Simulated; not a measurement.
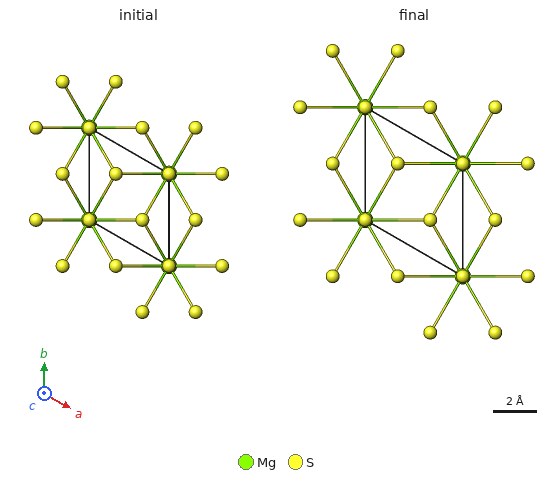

The structure of a crystal of MgS5 (a generated structure, set up in P6/mmm) before (left) and after (right) a relaxation, at one scale.

Style: ball-and-stick. Shown: the cell of the calculation, along the c axis.

These are results of an electronic-structure code, DFT PBE, scalar-relativistic, plane waves, PAW, not measurements.

Input file:
```yaml
crystal:
  lattice:
    - [4.364640089, 0.0, 0.0]
    - [-2.1823200445, 3.7798891954, 0.0]
    - [0.0, 0.0, 6.3705850149]
  atoms:
    - { symbol: Mg, position: [0.0, 0.0, 0.5] }
    - { symbol: S, position: [0.6666666667, 0.3333333333, 0.7412746565] }
    - { symbol: S, position: [0.0, 0.0, 0.0] }
    - { symbol: S, position: [0.6666666667, 0.3333333333, 0.2587253435] }
    - { symbol: S, position: [0.3333333333, 0.6666666667, 0.2587253435] }
    - { symbol: S, position: [0.3333333333, 0.6666666667, 0.7412746565] }
basis:
  ecutwfc: 420
kpoints:
  mp_grid: { grid: [12, 12, 6] }
hamiltonian:
  xc: pbe
scf:
  occupations: { method: gaussian, width: 0.1 }
output:
  forces: true
  stress: true
  eigenvalues: true
  write_density: true
  write_potential: true
  elf: true
  volumetric_format: npy
relax:
  adjacent_minimum: "off"
  f_tol: 0.01
  max_steps: 80
  cell: { stress_tol: 0.05 }
```

Command:
```bash
dft run input.yaml --threads 1 --pin off --max-ram 2560MiB --backend cpu --events-out ev --progress --plain --runs-dir out
```

What changed between the two?

Over 15 accepted moves (17 points after the start) the energy falls by 518 meV per atom. The largest force component goes from 0.0011 to 0.0018 eV/Å. The pressure goes from −0.13 to −0.01 GPa. The SCF was repeated twice at an unchanged geometry on a basis and grid sized afresh for the cell, which shifted the energy by 7.7 meV per atom at most. The largest moves relative to the cell, 0.22 Å, are those of S2, S4, S5 and S6. S4 goes along +c. Mg stays in place. Cell: a = b 4.365 → 5.339 Å (+22.3 %), c 6.371 → 4.930 Å (−22.6 %). Volume +15.8 %. Among the contacts that change: S2–S4 3.074 → 1.941 Å, Mg1–S3 3.185 → 2.465 Å, S2–S6 2.520 → 3.082 Å, Mg1–S2 2.952 → 3.232 Å. New near contacts form, among them: S2–S4 (3.07 → 1.94 Å), S5–S6 (3.07 → 1.94 Å). The space group stays P6/mmm (No. 191).

Limits of the set-up: without a dispersion correction the spacing of layers or molecules that only dispersion holds together is unreliable.

The PBE cell relaxation behind this (6 atoms in its input) needed 4.6 min on one thread of Arm Neoverse V1, with a peak memory of 0.48 GiB. The host was shared, so the time is rough. The program was a development build.
